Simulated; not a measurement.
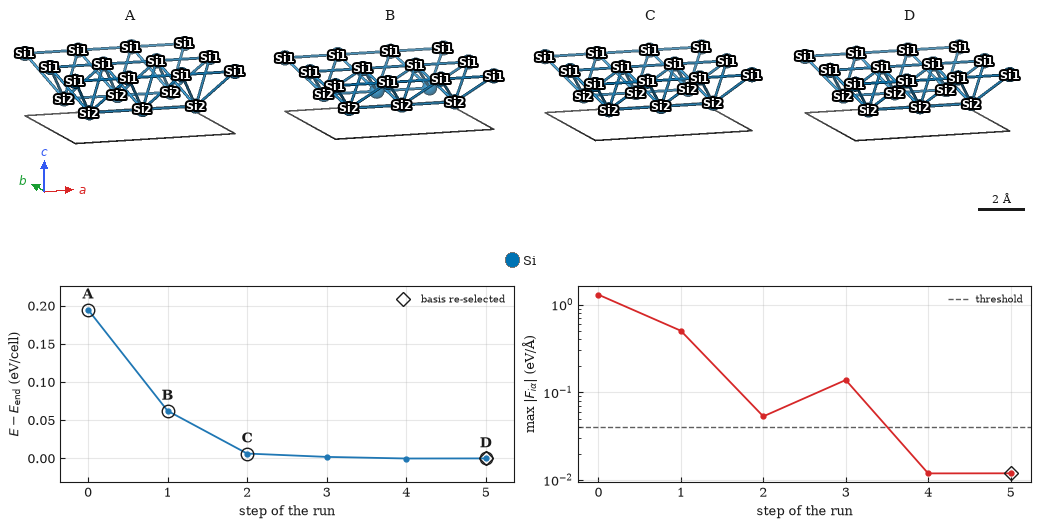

Frames of a relaxation of a free-standing layer of Si (a generated structure, set up in Pmmn) (coarse preliminary run), marked on the history of the run. Style: ball-and-stick. Shown: the 3 × 2 repeat of the cell, outlined in the plane, without the vacuum, slightly off an axis.

These are results of DFT PBE, scalar-relativistic, plane waves, PAW, not measurements.

Input
```yaml
crystal:
  lattice:
    - [2.484846, 0.0, 0.0]
    - [0.0, 3.504746, 0.0]
    - [0.0, 0.0, 16.0]
  atoms:
    - { symbol: Si, position: [0.0, 0.0, 0.55638491] }
    - { symbol: Si, position: [0.5, 0.5, 0.44361509] }
  periodic: [true, true, false]
basis:
  ecutwfc: 420
kpoints:
  mp_grid: { grid: [8, 6, 1] }
hamiltonian:
  xc: pbe
scf:
  occupations: { method: gaussian, width: 0.1 }
  lower_state_search: "off"
output:
  forces: true
  stress: true
  eigenvalues: true
relax:
  adjacent_minimum: "off"
  f_tol: 0.04
  max_steps: 70
  cell: { stress_2d_tol: 0.16 }
```

Command:
```bash
dft run input.yaml --threads 1 --pin off --max-ram 2048MiB --backend cpu --events-out ev --progress --plain --runs-dir out
```

> Describe the path.

After 4 accepted moves (5 points after the start) the energy has fallen by 0.195 eV per cell of the calculation. Largest force component: 1.3 eV/Å at the start, 0.012 eV/Å at the end. At 1 point the geometry stayed and the basis and grid were re-selected for the new cell (energy shift of 0.1 meV per cell of the calculation at most each time). The largest moves relative to the cell and the layer's centre, 0.13 Å, are those of Si1 and Si2. Si1 goes along the normal (−c). In the plane the drawn cell goes a 7.455 → 7.212 Å (−3.3 %), b 7.009 → 6.995 Å (−0.2 %). Near-neighbour distances that change, for instance: Si1–Si2 2.805 → 2.624 Å, Si1–Si1 2.485 → 2.404 Å. The program noted that it reset the height of the cell. Energy changes below include the shifts from bases selected anew. From step 0 to 1: Si atoms move most (0.20 Å), energy −0.133 eV per cell of the calculation. From step 1 to 2: Si atoms move most (0.06 Å), energy −56.0 meV per cell of the calculation. From step 2 to 5: energy −6.4 meV per cell of the calculation.

| step | E − E(0), meV/atom | largest force component, eV/Å | note |
| --- | --- | --- | --- |
| 0 | 0.00 | 1.2973 |  |
| 1 | -66.33 | 0.5032 |  |
| 2 | -94.36 | 0.0531 |  |
| 3 | -96.54 | 0.1380 |  |
| 4 | -97.60 | 0.0119 |  |
| 5 | -97.54 | 0.0119 | same geometry, new basis |

Cost: the PBE cell relaxation behind this (2 atoms in its input) needed 33 s of wall time on one thread of Intel Xeon Platinum 8259CL (Skylake/Cascade Lake), with a peak memory of 0.48 GiB. The host was shared with other jobs. The program was a development build.
